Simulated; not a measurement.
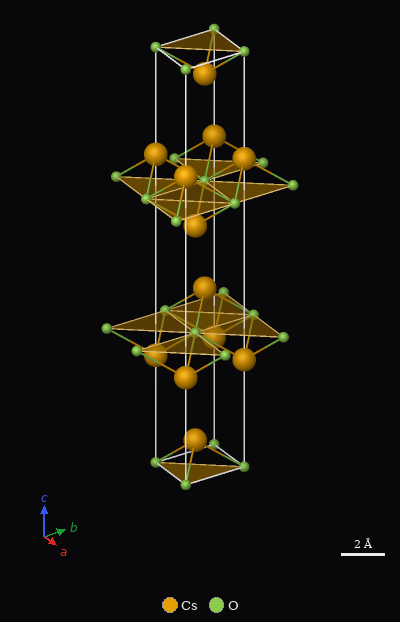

Fig. 1: The structure as given in the input (polyhedral view of the cell 3 times as large as that of the calculation, set on its symmetry axes, seen slightly off an axis; polyhedra are completed across the faces of the cell). An atom can appear more than once, as a periodic image.

# Cs₂O: band-structure calculation

- system: Cs₂O (R-3m, 3 atoms in the cell)
- method: DFT, PBE, all-electron LAPW, scalar-relativistic, no spin polarisation

### Output
```
Cs: projections on atomic orbitals take those of the free atom 1s2 2s2 2p6 3s2 3p6 3d10 4s2 4p6 4d10 5s2 5p6 6s1, of charge +0.00 (hamiltonian.pseudopotentials.projection_atoms)
O: projections on atomic orbitals take those of the free atom 1s2 2s2 2p4, of charge +0.00 (hamiltonian.pseudopotentials.projection_atoms)
LAPW: plane waves up to 6.873 Å⁻¹, error target 1.0e-3 eV per atom; small_component_spin mean_spin; O in spheres of 1.342 Å, 6 of its electrons in bands, Dirac shells []; Cs in spheres of 1.514 Å, 27 of its electrons in bands, Dirac shells [] (how accurate: hamiltonian.pseudopotentials.lapw.basis_error, Limitations)
Engine: dft, x86_64-unknown-linux-gnu
Pseudopotentials: kind: all_electron
Pseudopotential: Cs, LAPW, valence charge 27, lapw/all_electron/scalar/gaussian/Cs, Koelling and Harmon's equation, gaussian nucleus
Pseudopotential: O, LAPW, valence charge 6, lapw/all_electron/scalar/gaussian/O, Koelling and Harmon's equation, gaussian nucleus
Functional definition: PBE
  parameter kappa = 0.804
  parameter beta = 0.06672455060314922
  exchange = pbe_x(kappa = kappa, mu = beta*pi^2/3)
  correlation = pbe_c(beta = beta)
Crystal: 3 atoms, lattice volume = 102.222 Å³
Basis set: ecut = 179.9729650239794 eV, 555 PW (Γ), FFT grids on a1−a3, a2−a3, a3, exchange–correlation at level 2
Bands: 36, of which v1, the nominal top of the filled ones, is band 30 counted from 1 (29 counted from 0)
Symmetry: 12 space group operations
Space group: R-3m (ITA 166), of the structure as read, at distance tolerance 4.7e-5 Å
k-points: 65 of 512
Non-local potential: Cs, projectors of the file, none
Non-local potential: O, projectors of the file, none
Initial density: superposition of atomic densities (chi_scale 0.1, normalization cell, long waves kept (reshape's long-wave potential 0.15 eV rms))
Initial wavefunctions: plane waves of lowest kinetic energy (no species holds an atomic orbital)
Functional: x = pbe(κ = 0.804, μ = 0.2195149727645171), c = pbe(β = 0.06672455060314922)
iter 1 solved again at ethr=1.51e-2 eV; its pass at ethr=1.00e-1 eV (dr2=9.05e0 eV) is discarded
SCF iter   1: F=—  HF=-425825.914829 eV  |F-HF|=—  |Δ(HF+E_count)|=         —  Δρ=4.96e-2  dr2=9.05e0  ethr=1.51e-2  ⟨swp⟩=2.0  Hψ=15523  notcnv=0
preconditioner: auto → Resta (q_TF=auto, 2.496 Å⁻¹)  ε∞=2.4  [insulator: Δε(μ)=6.343 eV  Ē_g=15.030 eV  σ=0.030 eV  W_gap=1.00  n_scr=28 (ndim 8)  ℏωp=18.0 eV  f_vac=0.120  D(μ)=0.00/eV (n_scr^D=0)  ε∞_Penn≈2.4]
SCF iter   2: F=—  HF=-425822.574720 eV  |F-HF|=—  |Δ(HF+E_count)|=    3.34e0  Δρ=2.92e-2  dr2=2.29e0  ethr=1.51e-2  ⟨swp⟩=3.1  Hψ=8100  notcnv=0
preconditioner: auto → LDOS  [insulator: Δε(μ)=0.186 eV  Ē_g=10.358 eV  σ=0.030 eV  W_gap=0.87  n_scr=28 (ndim 8)  ℏωp=16.4 eV  f_vac=0.202  D(μ)=0.66/eV (n_scr^D=2)  ε∞_Penn≈3.5  β→1.0]
SCF iter   3: F=—  HF=-425820.223686 eV  |F-HF|=—  |Δ(HF+E_count)|=    2.35e0  Δρ=1.81e-2  dr2=1.10e0  ethr=3.82e-3  ⟨swp⟩=3.0  Hψ=8226  notcnv=0
SCF iter   4: F=—  HF=-425820.619983 eV  |F-HF|=—  |Δ(HF+E_count)|=         —  Δρ=2.46e-2  dr2=1.85e0  ethr=1.84e-3  ⟨swp⟩=3.1  Hψ=8187  notcnv=0
the basis was enlarged: its passes take 594.2 KiB over the memory plan, 1 of 1 planned eigensolver slots
SCF iter   5: F=—  HF=-425819.996134 eV  |F-HF|=—  |Δ(HF+E_count)|=   6.24e-1  Δρ=7.71e-3  dr2=1.97e-1  ethr=1.84e-3  ⟨swp⟩=2.2  Hψ=7564  notcnv=0
iter 6 solved again at ethr=1.84e-5 eV; its pass at ethr=3.28e-4 eV (dr2=1.11e-2 eV) is discarded
SCF iter   6: F=—  HF=-425819.928931 eV  |F-HF|=—  |Δ(HF+E_count)|=   6.72e-2  Δρ=1.58e-3  dr2=1.11e-2  ethr=1.84e-5  ⟨swp⟩=2.0  Hψ=13349  notcnv=0
SCF iter   7: F=—  HF=-425819.925674 eV  |F-HF|=—  |Δ(HF+E_count)|=   3.26e-3  Δρ=1.49e-4  dr2=1.03e-4  ethr=1.84e-5  ⟨swp⟩=2.3  Hψ=8071  notcnv=0
SCF iter   8: F=—  HF=-425819.925632 eV  |F-HF|=—  |Δ(HF+E_count)|=   4.20e-5  Δρ=6.29e-5  dr2=8.42e-6  ethr=1.72e-7  ⟨swp⟩=2.4  Hψ=7704  notcnv=0
SCF iter   9: F=—  HF=-425819.925645 eV  |F-HF|=—  |Δ(HF+E_count)|=   1.36e-5  Δρ=2.02e-5  dr2=1.12e-6  ethr=1.40e-8  ⟨swp⟩=2.8  Hψ=7750  notcnv=0
SCF iter  10: F=-425819.925645 eV  HF=-425819.925645 eV  |F-HF|=2.44e-8  |Δ(HF+E_count)|=   3.13e-7  Δρ=2.38e-6  dr2=1.58e-8  ethr=1.86e-9  ⟨swp⟩=3.0  Hψ=7855  notcnv=0
SCF 1 converged in 10 iterations: F = -425819.925645 eV  dr2 = 1.58e-8
```

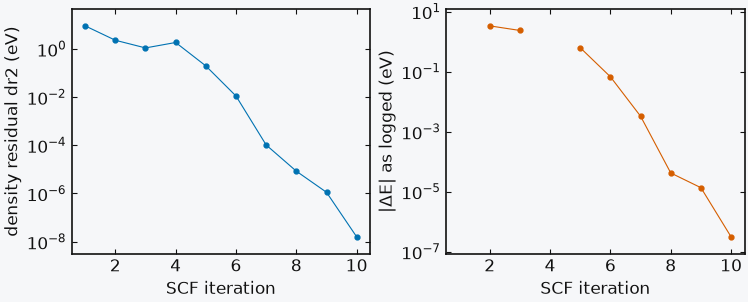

Fig. 2: Convergence of the self-consistent field: density residual dr2 and size of the energy change against the SCF iteration. The residual falls almost steadily, with no more than small rises.

```
NSCF: frozen V_eff on 113 k-points
SCF converged after 10 iterations
Free energy (F): -425819.925645 eV
Harris-Foulkes:  -425819.925645 eV  (|F-HF|=2.44e-8)
Internal energy: -425819.925645 eV  (E = F + TS)
E sigma→0 (E₀):  -425819.925645 eV
Fermi energy:    9.016733 eV
--- Per-component energies (eV) ---
  E_band       = -3804.050705
  E_kinetic    = 452547.667204
  E_xc         = -10717.101903
  E_electrostatic = -867650.490945  (all electrons and nuclei)
  E_smearing   = -0.000000  (= −TS)
  E_closure    = 0.000000  (closes the sum)
  E_atoms      = -425810.329833  (free atoms, spherical and without spin; not in F)
  Σ components = -425819.925645   (vs F -425819.925645, Δ=0.00e0)
  Basis errors (estimates in eV, not in F): energy 4.5e-4 per atom: plane waves 4.1e-4 (2.3e-4 summed), levels above the bands 2.3e-78, relativity 1.1e-8, radial functions 3.8e-5, core shells 2.7e-9; eigenvalues (radial functions only) 1.6e-5; not estimated: angular momenta, meshes, grids; target (lapw.basis_error) 1.0e-3; muffin-tin radii O 1.342 Å, Cs 1.514 Å
--- Forces (eV/Å), atoms counted from 1 ---
  atom   1  Cs     0.00000000     0.00000000    -0.00172014
  atom   2  Cs    -0.00000000    -0.00000000     0.00172014
  atom   3  O     -0.00000000     0.00000000    -0.00000000
  max |Σ_I F_I| component: 1.31e-31 eV/Å
--- Stress (GPa, compression-positive) ---
        0.723366       0.000000      -0.000000
        0.000000       0.723366      -0.000000
       -0.000000      -0.000000       0.771490
  P = ⅓ Tr σ = 0.7394 GPa (7.394 kbar)
--- Band table (eV; the first three rows and the last of 65) ---
  k-point 0: bands = ["-206.2187", "-206.2187", "-146.7655", "-146.7655", "-146.7520", "-146.7520", "-146.7520", "-146.7520", "-60.2904", "-60.2903", "-60.2835", "-60.2835", "-60.2833", "-60.2833", "-60.2719", "-60.2719", "-60.2718", "-60.2718", "-13.1170", "-12.8280", "-6.1832", "-0.3476", "0.6166", "0.6166", "0.7924", "0.7924", "0.8078", "7.6140", "7.9355", "7.9355", "9.4759", "12.1165", "13.5162", "13.5162", "13.6868", "14.5840"]
  k-point 1: bands = ["-206.2187", "-206.2187", "-146.7655", "-146.7655", "-146.7520", "-146.7520", "-146.7520", "-146.7520", "-60.2903", "-60.2903", "-60.2835", "-60.2835", "-60.2833", "-60.2833", "-60.2719", "-60.2719", "-60.2718", "-60.2718", "-13.0861", "-12.8193", "-6.2015", "-0.3495", "0.4180", "0.5621", "0.7040", "0.7626", "0.7851", "7.7511", "7.8877", "7.9917", "9.9067", "12.1578", "13.0979", "13.6507", "13.6626", "14.2829"]
  k-point 2: bands = ["-206.2187", "-206.2187", "-146.7655", "-146.7655", "-146.7520", "-146.7520", "-146.7520", "-146.7520", "-60.2903", "-60.2903", "-60.2835", "-60.2835", "-60.2833", "-60.2833", "-60.2719", "-60.2718", "-60.2718", "-60.2718", "-13.0062", "-12.8017", "-6.2507", "-0.3227", "0.0554", "0.4388", "0.4410", "0.6801", "0.6862", "7.8396", "8.1118", "8.1563", "10.5450", "12.2855", "12.5922", "13.0866", "13.9919", "14.6080"]
  k-point 64: bands = ["-206.2187", "-206.2187", "-146.7655", "-146.7655", "-146.7520", "-146.7520", "-146.7520", "-146.7520", "-60.2903", "-60.2903", "-60.2835", "-60.2835", "-60.2833", "-60.2833", "-60.2719", "-60.2719", "-60.2718", "-60.2718", "-13.0592", "-12.8918", "-6.1713", "0.1531", "0.2082", "0.6727", "0.6727", "0.7326", "0.7326", "7.5542", "7.9486", "7.9486", "10.6599", "11.4962", "12.8548", "13.8350", "13.8350", "14.5879"]
--- Löwdin populations: 3 sites ---
  site symbol       q [e]
     0     Cs     54.1658
     1     Cs     54.1658
     2      O      9.2796
  spilling = 0.003295 (of n_electrons = 118.000000)
```

### File populations.tsv
```
# site	symbol	l	j	q
# orbitals = lowdin
# n_electrons = 118.000000
# spilling = 0.003295
# projection_atom_Cs: 1s2 2s2 2p6 3s2 3p6 3d10 4s2 4p6 4d10 5s2 5p6 6s1
# projection_atom_O: 1s2 2s2 2p4
0	Cs	0_1S	-	1.999999
0	Cs	0_2S	-	1.999973
0	Cs	0_3S	-	1.999613
0	Cs	0_4S	-	1.995591
0	Cs	0_5S	-	1.925110
0	Cs	0_6S	-	0.328837
0	Cs	1_2P	-	6.000000
0	Cs	1_3P	-	5.999996
0	Cs	1_4P	-	5.999656
0	Cs	1_5P	-	5.917084
0	Cs	2_3D	-	10.000000
0	Cs	2_4D	-	9.999953
1	Cs	0_1S	-	1.999999
1	Cs	0_2S	-	1.999973
1	Cs	0_3S	-	1.999613
1	Cs	0_4S	-	1.995591
1	Cs	0_5S	-	1.925110
1	Cs	0_6S	-	0.328837
1	Cs	1_2P	-	6.000000
1	Cs	1_3P	-	5.999996
1	Cs	1_4P	-	5.999656
1	Cs	1_5P	-	5.917084
1	Cs	2_3D	-	10.000000
1	Cs	2_4D	-	9.999953
2	O	0_1S	-	1.999492
2	O	0_2S	-	1.920728
2	O	1_2P	-	5.359403
```

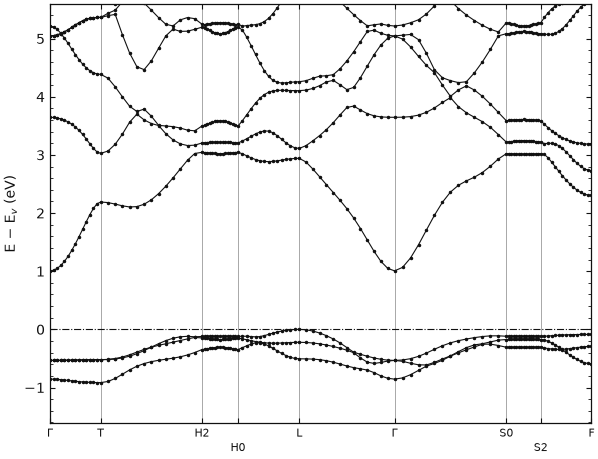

Fig. 3: Band structure along Γ–T–H2–H0–L–Γ–S0–S2–F, with energies from the valence-band top. There is a gap of 1.01 eV on this path, indirect, from L to Γ.

The run was set up as follows.

### The input
```yaml
crystal:
  lattice:
    - [2.0979613066, 1.2112585251, 6.7044049052]
    - [-2.0979613066, 1.2112585251, 6.7044049052]
    - [0.0, -2.4225170503, 6.7044049052]
  atoms:
    - { symbol: Cs, position: [0.258061748, 0.258061748, 0.258061748] }
    - { symbol: Cs, position: [0.741938252, 0.741938252, 0.741938252] }
    - { symbol: O, position: [0.0, 0.0, 0.0] }
kpoints:
  mp_grid: { grid: [8, 8, 8] }
  band_path:
    path:
      - [0.0, 0.0, 0.0]
      - [0.5, 0.5, 0.5]
      - [0.8115731794, 0.1884268206, 0.5]
      - [0.5, -0.1884268206, 0.1884268206]
      - [0.5, 0.0, 0.0]
      - [0.0, 0.0, 0.0]
      - [0.3442134103, -0.3442134103, 0.0]
      - [0.6557865897, 0.0, 0.3442134103]
      - [0.5, 0.0, 0.5]
    npoints: 14
scf:
  occupations: { method: fermi_dirac, width: 0.03 }
hamiltonian:
  xc: pbe
  pseudopotentials: { kind: all_electron, lapw: { basis_error: 0.001 } }
output:
  forces: true
  stress: true
  eigenvalues: true
  populations: true
```

Command:
```bash
dft run input.yaml --threads 1 --pin off --max-ram 3072MiB --backend cpu --events-out ev --progress --plain --runs-dir out
```

### Summary

| quantity | value |
| --- | --- |
| outcome | converged |
| space group (tolerance 0.01 Å) | R-3m (166) |
| electrons in bands | 60 |
| free energy | −425819.9256 eV |
| Fermi energy | 9.017 eV |
| pressure | 0.74 GPa |
| electronic character | gap of 1.01 eV |
| largest force (length of the vector) | 0.002 eV/Å |
| hardware | 1 thread of Intel Xeon @ 2.50GHz (Skylake/Cascade Lake), 64 GiB of memory available, shared host |
| wall time | 55 s |
| peak memory | 0.5 GiB |
